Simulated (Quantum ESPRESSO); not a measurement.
# WC (F-43m) in Quantum ESPRESSO: convergence with smearing width

Aim: find how far smearing width must go before the results for WC settle, at PBE. This setting moves, with any that are tied to it; all else stays.

Program: Quantum ESPRESSO 7.5. These are calculated values, not measurements. Logs are shortened: lines on timing, memory, paths and dates and some standing lists are left out, and cuts for length are marked.

### Step 1. The structure

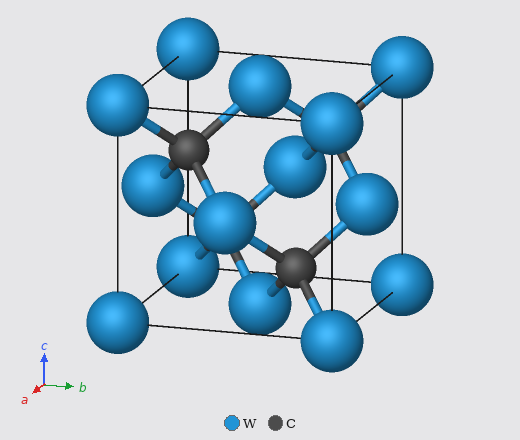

The structure, seen slightly off an axis (tungsten blue, carbon dark grey).

The cell was built by a generator and needn't be a form met in nature.

### Step 2. With smearing width 0.5 eV

Contents of pw.in:

```
&CONTROL
  calculation = 'scf'
  prefix = 'pwscf'
  outdir = './tmp'
  pseudo_dir = './pseudo'
  tprnfor = .true.
  tstress = .true.
  disk_io = 'nowf'
/
&SYSTEM
  ibrav = 0
  nat = 2
  ntyp = 2
  ecutwfc = 82
  nbnd = 15
  occupations = 'smearing'
  smearing = 'fd'
  degauss = 0.03674932
/
&ELECTRONS
  conv_thr = 4d-10
  electron_maxstep = 120
  mixing_beta = 0.5
/
ATOMIC_SPECIES
W    183.8400 W.upf
C     12.0110 C.upf
CELL_PARAMETERS angstrom
   0.0000000000    2.3021091000    2.3021091000
   2.3021091000    0.0000000000    2.3021091000
   2.3021091000    2.3021091000    0.0000000000
ATOMIC_POSITIONS crystal
W      0.0000000000    0.0000000000    0.0000000000
C      0.7500000000    0.7500000000    0.7500000000
K_POINTS automatic
10 10 10 0 0 0
```

Potentials or basis: PseudoDojo 0.4 SR PBE stringent.

Run with:

```sh
OMP_NUM_THREADS=1 pw.x -in pw.in > pw.out
```

It took 18 s on 1 thread of Arm Neoverse V2, shared host; peak memory 0.07 GiB.

Results:

* Free energy: -2227.2639 eV
* Pressure: 22.6 GPa
* Band gap on the k mesh: none (metal or under the smearing width)

### Step 3. With smearing width 0.3 eV

pw.in: that of step 2 with these lines changed.

```diff
@@ -17,3 +17,3 @@
   smearing = 'fd'
-  degauss = 0.03674932
+  degauss = 0.02204959
 /
```

Potentials or basis: PseudoDojo 0.4 SR PBE stringent.

Run with:

```sh
OMP_NUM_THREADS=1 pw.x -in pw.in > pw.out
```

Run time: 18 s. Hardware: 1 thread of Arm Neoverse V2, shared host; peak memory 0.07 GiB.

What came out:

- Free energy: -2226.9859 eV
- Pressure: 19.9 GPa
- Band gap on the k mesh: none (metal or under the smearing width)

### Step 4. With smearing width 0.2 eV

pw.in: that of step 3 with these lines changed.

```diff
@@ -17,3 +17,3 @@
   smearing = 'fd'
-  degauss = 0.02204959
+  degauss = 0.01469973
 /
```

Run with:

```sh
OMP_NUM_THREADS=1 pw.x -in pw.in > pw.out
```

Wall time 18 s (1 thread of Arm Neoverse V2, shared host); peak memory 0.07 GiB.

Results:

```yaml
Free_energy: -2226.9016 eV
Pressure: 18.8 GPa
Band_gap_on_the_k_mesh: none (metal or under the smearing width)
```

### Step 5. With smearing width 0.136 eV

pw.in: that of step 4 with these lines changed.

```diff
@@ -17,3 +17,3 @@
   smearing = 'fd'
-  degauss = 0.01469973
+  degauss = 0.00999582
 /
```

Run with:

```sh
OMP_NUM_THREADS=1 pw.x -in pw.in > pw.out
```

It took 18 s on 1 thread of Arm Neoverse V2, shared host; peak memory 0.07 GiB.

What came out:

```yaml
Free_energy: -2226.8682 eV
Pressure: 18.4 GPa
Band_gap_on_the_k_mesh: none (metal or under the smearing width)
```

### Step 6. With smearing width 0.1 eV

pw.in: that of step 5 with these lines changed.

```diff
@@ -17,3 +17,3 @@
   smearing = 'fd'
-  degauss = 0.00999582
+  degauss = 0.00734986
 /
```

Potentials or basis: PseudoDojo 0.4 SR PBE stringent.

Run with:

```sh
OMP_NUM_THREADS=1 pw.x -in pw.in > pw.out
```

It took 19 s on 1 thread of Arm Neoverse V2, shared host; peak memory 0.07 GiB.

It converged, with:

| Property | Result |
| --- | --- |
| Free energy | -2226.8562 eV |
| Pressure | 18.2 GPa |
| Band gap on the k mesh | none (metal or under the smearing width) |

### Step 7. With smearing width 0.05 eV

pw.in: that of step 6 with these lines changed.

```diff
@@ -17,3 +17,3 @@
   smearing = 'fd'
-  degauss = 0.00734986
+  degauss = 0.00367493
 /
```

Run with:

```sh
OMP_NUM_THREADS=1 pw.x -in pw.in > pw.out
```

Wall time 19 s (1 thread of Arm Neoverse V2, shared host); peak memory 0.07 GiB.

The run converged. Its results:

- Free energy: -2226.8464 eV
- Pressure: 18.1 GPa
- Band gap on the k mesh: none (metal or under the smearing width)

### Step 8. With smearing width 0.025 eV

pw.in: that of step 7 with these lines changed.

```diff
@@ -17,3 +17,3 @@
   smearing = 'fd'
-  degauss = 0.00367493
+  degauss = 0.00183747
 /
```

Run with:

```sh
OMP_NUM_THREADS=1 pw.x -in pw.in > pw.out
```

It took 18 s on 1 thread of Arm Neoverse V2, shared host; peak memory 0.07 GiB.

It converged, with:

* Free energy: -2226.8440 eV
* Pressure: 18.0 GPa
* Band gap on the k mesh: none (metal or under the smearing width)

### Step 9. With smearing width 0.01 eV

pw.in: that of step 8 with these lines changed.

```diff
@@ -17,3 +17,3 @@
   smearing = 'fd'
-  degauss = 0.00183747
+  degauss = 0.00073499
 /
```

Potentials or basis: PseudoDojo 0.4 SR PBE stringent.

Run with:

```sh
OMP_NUM_THREADS=1 pw.x -in pw.in > pw.out
```

pw.out:

```text
This program is part of the open-source Quantum ESPRESSO suite
     for quantum simulation of materials; please cite
         "P. Giannozzi et al., J. Phys.:Condens. Matter 21 395502 (2009);
         "P. Giannozzi et al., J. Phys.:Condens. Matter 29 465901 (2017);
         "P. Giannozzi et al., J. Chem. Phys. 152 154105 (2020);
     in publications or presentations arising from this work. More details at

     Message from routine setup:
     using ibrav=0 with symmetry is DISCOURAGED, use correct ibrav instead

     G-vector sticks info
     --------------------
     sticks:   dense  smooth     PW     G-vecs:    dense   smooth      PW
     Sum         847     847    253                16529    16529    2733

     Using Slab Decomposition

     bravais-lattice index     =            0
     lattice parameter (alat)  =       6.1523  a.u.
     unit-cell volume          =     164.6661 (a.u.)^3
     number of atoms/cell      =            2
     number of atomic types    =            2
     number of electrons       =        18.00
     number of Kohn-Sham states=           15
     kinetic-energy cutoff     =      82.0000  Ry
     charge density cutoff     =     328.0000  Ry
     scf convergence threshold =      4.0E-10
     mixing beta               =       0.5000
     number of iterations used =            8  plain     mixing
     Exchange-correlation= PBE
                           (   1   4   3   4   0   0   0)

     celldm(1)=   6.152332  celldm(2)=   0.000000  celldm(3)=   0.000000
     celldm(4)=   0.000000  celldm(5)=   0.000000  celldm(6)=   0.000000

     crystal axes: (cart. coord. in units of alat)
               a(1) = (   0.000000   0.707107   0.707107 )
               a(2) = (   0.707107   0.000000   0.707107 )
               a(3) = (   0.707107   0.707107   0.000000 )

     reciprocal axes: (cart. coord. in units 2 pi/alat)
               b(1) = ( -0.707107  0.707107  0.707107 )
               b(2) = (  0.707107 -0.707107  0.707107 )
               b(3) = (  0.707107  0.707107 -0.707107 )

     PseudoPot. # 1 for W  read from file:
     W.upf
     Pseudo is Norm-conserving + core correction, Zval = 14.0
     Generated using ONCVPSP code by D. R. Hamann
     Using radial grid of 1396 points,  8 beta functions with:
                l(1) =   0
                l(2) =   0
                l(3) =   1
                l(4) =   1
                l(5) =   2
                l(6) =   2
                l(7) =   3
                l(8) =   3

     PseudoPot. # 2 for C  read from file:
     C.upf
     Pseudo is Norm-conserving + core correction, Zval =  4.0
     Generated using ONCVPSP code by D. R. Hamann
     Using radial grid of 1248 points,  4 beta functions with:
                l(1) =   0
                l(2) =   0
                l(3) =   1
                l(4) =   1

     atomic species   valence    mass     pseudopotential
     W                14.00   183.84000     W ( 1.00)
     C                 4.00    12.01100     C ( 1.00)

     24 Sym. Ops. (no inversion) found

   Cartesian axes

     site n.     atom                  positions (alat units)
         1        W      tau(   1) = (   0.0000000   0.0000000   0.0000000  )
         2        C      tau(   2) = (   1.0606602   1.0606602   1.0606602  )

     number of k points=    47  Fermi-Dirac smearing, width (Ry)=  0.0007
                       cart. coord. in units 2pi/alat
        k(    1) = (   0.0000000   0.0000000   0.0000000), wk =   0.0020000
        k(    2) = (   0.0707107   0.0707107  -0.0707107), wk =   0.0160000
        k(    3) = (   0.1414214   0.1414214  -0.1414214), wk =   0.0160000
        k(    4) = (   0.2121320   0.2121320  -0.2121320), wk =   0.0160000
        k(    5) = (   0.2828427   0.2828427  -0.2828427), wk =   0.0160000
        k(    6) = (  -0.3535534  -0.3535534   0.3535534), wk =   0.0080000
[... 39 lines left out ...]
        k(   46) = (  -0.0707107  -0.3535534   0.6363961), wk =   0.0480000
        k(   47) = (  -0.7071068   0.2828427   0.0000000), wk =   0.0240000

     Dense  grid:    16529 G-vectors     FFT dimensions: (  36,  36,  36)

     Initial potential from superposition of free atoms

     starting charge      17.9994, renormalised to      18.0000
     Starting wfcs are   14 randomized atomic wfcs +    1 random wfcs

     Self-consistent Calculation

     iteration #  1     ecut=    82.00 Ry     beta= 0.50
     Davidson diagonalization with overlap
     ethr =  1.00E-02,  avg # of iterations =  6.0

     total energy              =    -163.43990516 Ry
     estimated scf accuracy    <       0.64273278 Ry

     iteration #  2     ecut=    82.00 Ry     beta= 0.50
     Davidson diagonalization with overlap
     ethr =  3.57E-03,  avg # of iterations =  2.0
[... 43 lines left out ...]
     total energy              =    -163.66994870 Ry
     estimated scf accuracy    <          9.7E-09 Ry

     iteration #  9     ecut=    82.00 Ry     beta= 0.50
     Davidson diagonalization with overlap
     ethr =  5.36E-11,  avg # of iterations =  2.0

     End of self-consistent calculation

          k = 0.0000 0.0000 0.0000 (  2085 PWs)   bands (ev):

   -56.9922 -21.1400 -21.1400 -21.1400   3.5515  11.7021  11.7021  11.7021
    17.6740  17.6740  20.5354  25.6053  25.6053  25.6053  32.4247

          k = 0.0707 0.0707-0.0707 (  2073 PWs)   bands (ev):

   -56.9904 -21.1782 -21.1456 -21.1456   3.7563  11.5439  11.8096  11.8096
    17.5597  17.5597  20.9972  25.2835  25.7861  25.7861  30.6168

          k = 0.1414 0.1414-0.1414 (  2073 PWs)   bands (ev):
[... 131 lines left out ...]
   -56.9670 -21.4953 -21.2986 -21.2791   6.3217  10.1023  14.4690  14.6052
    15.5483  19.1242  19.3768  21.2364  21.7793  29.5843  31.3050

          k = 0.0000-0.5657 0.5657 (  2075 PWs)   bands (ev):

   -56.9666 -21.4741 -21.3419 -21.2683   6.3704  10.5422  14.3359  14.4582
    15.0379  18.5415  19.3001  21.9881  22.3298  29.8415  30.6014

          k =-0.7071 0.0000 0.0000 (  2068 PWs)   bands (ev):

   -56.9664 -21.5126 -21.2875 -21.2875   6.3664   9.9225  14.9142  14.9142
    15.4600  19.3998  19.7426  20.6685  20.6685  30.6555  31.1307

          k = 0.2828 0.1414 0.0000 (  2059 PWs)   bands (ev):

   -56.9817 -21.3150 -21.2079 -21.1759   4.7386  10.9117  12.3838  12.4563
    16.4826  18.1324  22.2361  24.5441  25.0143  25.9398  28.4993

          k = 0.3536 0.2121-0.0707 (  2057 PWs)   bands (ev):

   -56.9764 -21.3993 -21.2417 -21.1934   5.3233  10.9946  12.4312  12.7947
    16.6153  18.5239  20.7349  23.9126  25.4373  25.5731  27.8134

          k =-0.2828-0.4243 0.5657 (  2068 PWs)   bands (ev):
[... 41 lines left out ...]
   -56.9670 -21.4650 -21.3361 -21.2742   6.3439  10.7202  13.4680  14.6037
    15.4871  18.3147  19.4341  21.7487  23.1016  29.2774  30.5704

          k = 0.0000-0.4243 0.5657 (  2085 PWs)   bands (ev):

   -56.9672 -21.4334 -21.3783 -21.2589   6.3255  11.2684  12.9159  14.4325
    15.2799  17.9998  19.7568  22.2548  23.4049  29.1342  29.5335

          k =-0.7071 0.1414 0.0000 (  2072 PWs)   bands (ev):

   -56.9664 -21.4928 -21.3080 -21.2885   6.3868  10.2548  14.3678  14.7121
    15.5256  18.5296  19.5419  21.0066  22.1896  30.5658  30.9425

          k =-0.1414-0.4243 0.7071 (  2065 PWs)   bands (ev):

   -56.9680 -21.4444 -21.3439 -21.2627   6.2549  11.2067  12.5510  14.4392
    15.7931  17.9735  19.7661  22.0496  23.8601  28.7778  29.2982

          k =-0.0707-0.3536 0.6364 (  2078 PWs)   bands (ev):

   -56.9670 -21.4339 -21.3690 -21.2738   6.3580  11.4728  12.5230  14.6436
    15.3126  18.0721  19.5261  22.0580  23.6777  29.0080  30.3582

          k =-0.7071 0.2828 0.0000 (  2082 PWs)   bands (ev):

   -56.9664 -21.4442 -21.3577 -21.2900   6.4203  11.1105  13.1151  14.4423
    15.5956  17.9404  19.5769  21.5696  23.5353  30.4285  30.8020

     the Fermi energy is    17.7902 ev

!    total energy              =    -163.66994871 Ry
     estimated scf accuracy    <          2.5E-10 Ry
     smearing contrib. (-TS)   =      -0.00003980 Ry
     internal energy E=F+TS    =    -163.66990891 Ry

     The total energy is F=E-TS. E is the sum of the following terms:
     one-electron contribution =     -26.83283300 Ry
     hartree contribution      =      22.67094368 Ry
     xc contribution           =     -37.47114955 Ry
     ewald contribution        =    -122.03687004 Ry

     convergence has been achieved in   9 iterations

     Forces acting on atoms (cartesian axes, Ry/au):

     atom    1 type  1   force =     0.00000000    0.00000000   -0.00000000
     atom    2 type  2   force =    -0.00000000   -0.00000000    0.00000000

     Total force =     0.000000     Total SCF correction =     0.000000

     Computing stress (Cartesian axis) and pressure

          total   stress  (Ry/bohr**3)                   (kbar)     P=      180.32
   0.00122578  -0.00000000  -0.00000000          180.32       -0.00       -0.00
  -0.00000000   0.00122578  -0.00000000           -0.00      180.32       -0.00
  -0.00000000  -0.00000000   0.00122578           -0.00       -0.00      180.32

=------------------------------------------------------------------------------=
   JOB DONE.
=------------------------------------------------------------------------------=
```

It took 19 s on 1 thread of Arm Neoverse V2, shared host; peak memory 0.07 GiB.

Results:

* Free energy: -2226.8431 eV
* Pressure: 18.0 GPa
* Band gap on the k mesh: none (metal or under the smearing width)

### Step 10. The series at a glance

| smearing width | energy less the tightest run, at zero smearing (meV/atom) | pressure (GPa) | SCF cycles | CPU time (s) | peak memory (GiB) |
| --- | --- | --- | --- | --- | --- |
| 0.5 eV | 5.32 | 22.63 | 9 | 18 | 0.07 |
| 0.3 eV | 6.07 | 19.88 | 9 | 18 | 0.07 |
| 0.2 eV | 2.99 | 18.84 | 9 | 18 | 0.07 |
| 0.136 eV | 0.85 | 18.37 | 9 | 18 | 0.07 |
| 0.1 eV | 0.09 | 18.20 | 9 | 19 | 0.07 |
| 0.05 eV | -0.20 | 18.06 | 9 | 19 | 0.07 |
| 0.025 eV | -0.15 | 18.03 | 9 | 18 | 0.07 |
| 0.01 eV | 0.00 | 18.03 | 9 | 19 | 0.07 |

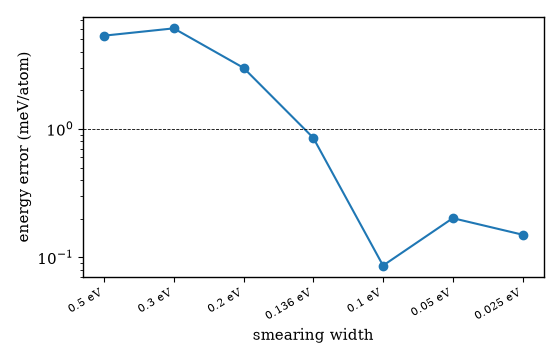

Size of the energy error against the tightest run, which is left out; errors under 0.01 meV/atom are drawn at 0.01, and the dashed line marks 1 meV/atom.

Against the tightest run, the energy stays within 1 meV/atom from 0.136 eV on; the pressure stays within 0.1 GPa from 0.05 eV on. Narrower smearing needs a denser k mesh, so at a fixed mesh the narrowest width isn't the most accurate. The tightest run that finished is the yardstick and may itself not be fully converged.

Caveats: so large a pressure means that the cell lies far from this level's equilibrium, or that cutoff or potentials fall short.
